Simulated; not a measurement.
GaO2 (P6_3/mmc, No. 194): the end point of a relaxation (final pressure about 62 GPa) with DFT, PAW plane waves, r2scan; the starting structure was generated, so it need not be a known form of this composition.

```cif
data_structure
_symmetry_space_group_name_H-M 'P 1'
_symmetry_Int_Tables_number 1
_cell_length_a 5.1670
_cell_length_b 5.1670
_cell_length_c 8.4583
_cell_angle_alpha 90.000
_cell_angle_beta 90.000
_cell_angle_gamma 120.000
_cell_volume 195.57
loop_
_atom_site_label
_atom_site_type_symbol
_atom_site_fract_x
_atom_site_fract_y
_atom_site_fract_z
_atom_site_occupancy
Ga1 Ga 0.33333 0.66667 0.56294 1
Ga2 Ga 0.66667 0.33333 0.06294 1
Ga3 Ga 0.33333 0.66667 0.93706 1
Ga4 Ga 0.66667 0.33333 0.43706 1
O1 O 0.33333 0.66667 0.75000 1
O2 O 0.66667 0.33333 0.25000 1
O3 O 0.50000 0.00000 0.50000 1
O4 O 0.50000 0.50000 0.00000 1
O5 O 0.00000 0.50000 0.50000 1
O6 O 0.50000 0.00000 0.00000 1
O7 O 0.50000 0.50000 0.50000 1
O8 O 0.00000 0.50000 0.00000 1
```

Q: What will a projected-potential map along [001] show? Computed as the sum of neutral-atom potentials (tabulated electron scattering factors, B = 0.8 Å²) projected along the beam and smoothed by 0.25 Å; brighter is more positive. The display is stretched by a gamma of 0.7; percentages refer to the linear signal.

A: The columns repeat on a hexagonal net with a repeat of 5.17 Å (plane group p6mm). The brightest columns hold 2 Ga + 1 O per repeat; in falling brightness follow 2 O (about 30 %). Brightness is counted from the darkest point of the image. The closest visible columns (O and 2 Ga + O) are 1.49 Å apart in projection. Along the beam the structure repeats every 8.46 Å (by the cell; the image doesn't show it).

```json
{"column": "2 Ga + O", "atoms along the beam per repeat": "2 Ga, 1 O", "peak brightness": "100 %"}
{"column": "O", "atoms along the beam per repeat": "2 O", "peak brightness": "30 %"}
```

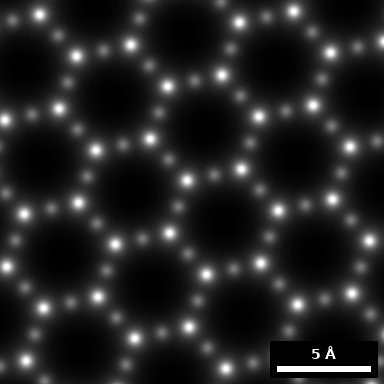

The simulated image.

Run time: the run behind this (12 atoms in its input) needed 3.1 min of wall time on 2 threads of Arm Neoverse V1, with a peak memory of 1.2 GiB. Command: `dft run input.yaml --threads 2 --pin off --max-ram 2560MiB --backend cpu --events-out ev --progress --plain --runs-dir out`. The host was shared, and the program was a development build.
